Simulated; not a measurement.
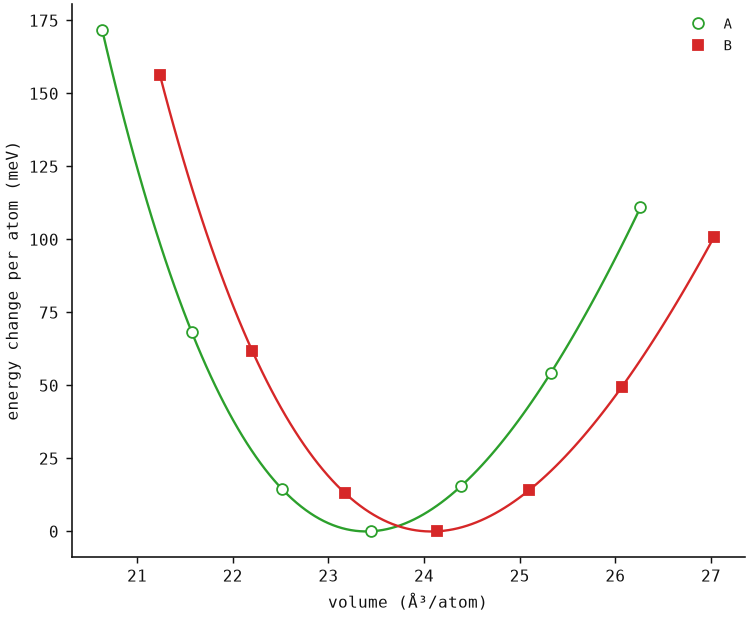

The figure compares two calculations of the energy against volume, each curve from its own zero. The first is for Pt, space group Fd-3m (No. 227).

The cell holds 2 atoms.

Calculation: plane-wave DFT, scalar-relativistic PAW made under PBE with cores redone for the functional, no dispersion; the given relaxed cell is scaled uniformly, energy at zero smearing counts from the unscaled cell, pressure at the given Fermi-Dirac smearing is positive in compression. Level: r2SCAN, no spin polarisation.

wave cutoff 500 eV; smearing width 0.1 eV; k mesh 11×11×11.

In the second, the level changes from r2SCAN to PBE, each curve being scaled from that level's own relaxed cell. The second calculation uses wave cutoff 420 eV.

**Which of A and B is the second calculation, and what did the change do?**

B. The equilibrium volume rises from 23.40 to 24.08 Å³/atom (+2.9 %) and the bulk modulus falls from 129 to 114 GPa (−12 %).

V0 and the bulk modulus come from third-order Birch–Murnaghan fits.

Wall times with 2 atoms in the input: PBE equation of state (7 runs), 2.8 to 5.3 s each; r2SCAN equation of state (7 runs), 8.4 to 15 s each. They ran on one thread of Intel Xeon Platinum 8259CL (Skylake/Cascade Lake). The times give a sense of scale, and aren't a controlled comparison. The hosts were shared, and the program was a development build.
